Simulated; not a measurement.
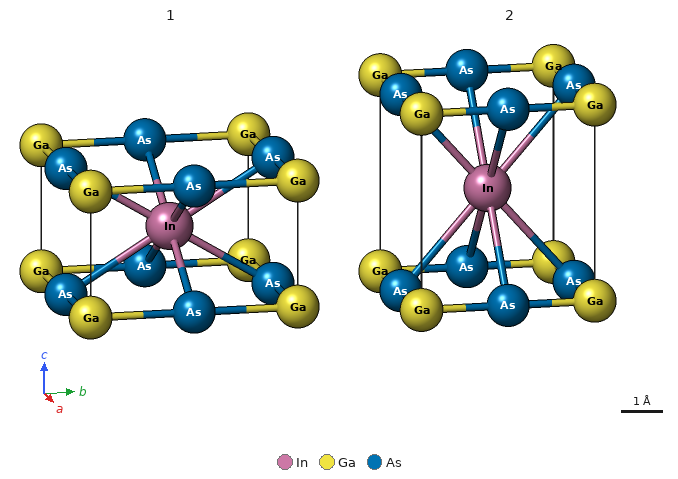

Two geometries of crystalline InGaAs2 (a generated structure, set up in P4/mmm) (coarse preliminary run), drawn at one scale. One is the start of a relaxation, the other its converged end. A ball-and-stick model of the cell of the calculation, seen slightly off an axis.

These are results of DFT PBE, scalar-relativistic, plane waves, PAW, not measurements. Settings: plane-wave cutoff 420 eV; k-point mesh 4 × 4 × 4; occupations gaussian; smearing width 0.1 eV; no spin polarisation; cell and atoms relaxed; force threshold 0.04 eV/Å; at most 70 steps.

**Which geometry has the lower energy?**

Structure 1 is the relaxed one. The energy falls by 865 meV per atom in 11 accepted moves (13 points after the start). All forces vanish by symmetry, so only the cell relaxes. The pressure goes from 20.92 to 0.08 GPa. The SCF was repeated twice at an unchanged geometry on a basis and grid sized afresh for the cell, which shifted the energy by 18.5 meV per atom at most. The atoms keep their places relative to the cell (all moves are under 0.005 Å). Cell: a = b 4.363 → 5.218 Å (+19.6 %), c 4.933 → 3.169 Å (−35.8 %). Volume −8.1 %. Near-neighbour distances that change, for instance: In–In 4.933 → 3.169 Å, As–As 4.933 → 3.169 Å, As–As 3.085 → 3.690 Å, As–Ga 2.182 → 2.609 Å. The space group stays P4/mmm (No. 123). The run took 48 s on 1 thread of Arm Neoverse V2, on a shared host, peak memory 0.4 GiB.
